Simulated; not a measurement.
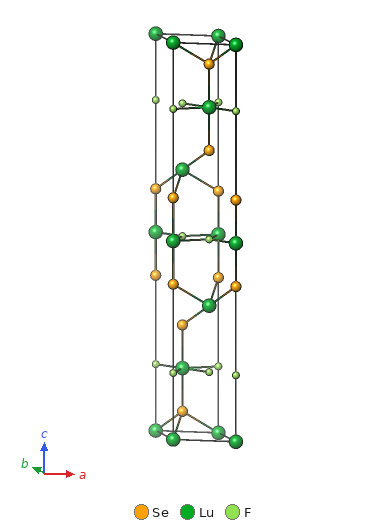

Crystal structure, ball-and-stick style, seen slightly off an axis. The edges of the conventional unit cell are marked. Cell: a = 4.11 Å, b = 4.11 Å, c = 25.46 Å, α = 90.00°, β = 90.00°, γ = 120.00°.

The structure is a generated cell, made by putting these elements into a known structure type (the compound may or may not exist in this form); no relaxation was done. The program was used for an electronic-structure calculation on it.

**What is this?**

Its composition is LuSeF. It is rhombohedral (trigonal R), space group R-3m (No. 166). One cell contains 6 Lu, 6 Se, 6 F, 18 atoms in all. About every Se there are four Lu at about 2.8 Å. Each F atom is coordinated by three Lu in a trigonal planar arrangement at about 2.4 Å. Lu takes two kinds of site: 3b with six F and two Se (about 2.4 Å to F, 2.8 Å to Se); 3a with six Se in a distorted octahedral arrangement at about 2.8 Å. The bonds build a three-dimensional framework.

Method used: DFT, PAW plane waves, r2SCAN. It ran with a cutoff energy of 500 eV, k-points about 0.25 Å⁻¹ apart, Gaussian smearing of 0.066 eV, no spin polarisation.

**How large a gap does the method give, if there is one?**

A semiconductor at this level, with a gap of 2.56 eV on the k-mesh.

**What charge does Bader's analysis assign to each element?**

Lu +1.95 to +2.28 e; Se -1.29 e; F -0.82 e.

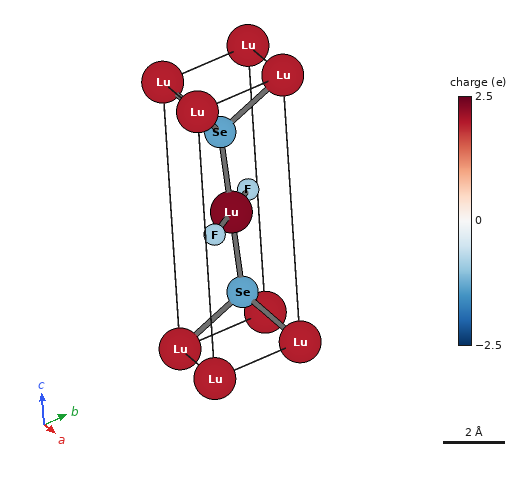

The atoms coloured by those charges. The run's cell of 6 atoms is drawn, so axes and origin can differ from the first picture.

**Is the structure in equilibrium?**

No. The largest force is 0.11 eV/Å, on Se. The pressure is -2.1 GPa. The stress isn't hydrostatic: its largest component is 4.3 GPa in size.

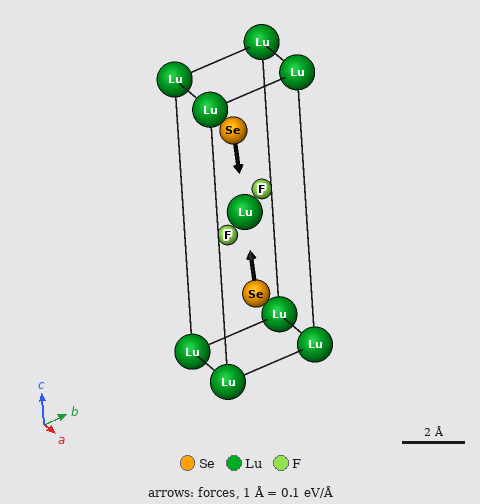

The forces as arrows. The run's cell of 6 atoms is drawn, so axes and origin can differ from the first picture.

Cost: the run behind this (6 atoms in its input) took 80 s of wall time on one thread (processor not recorded). The program was a development build.
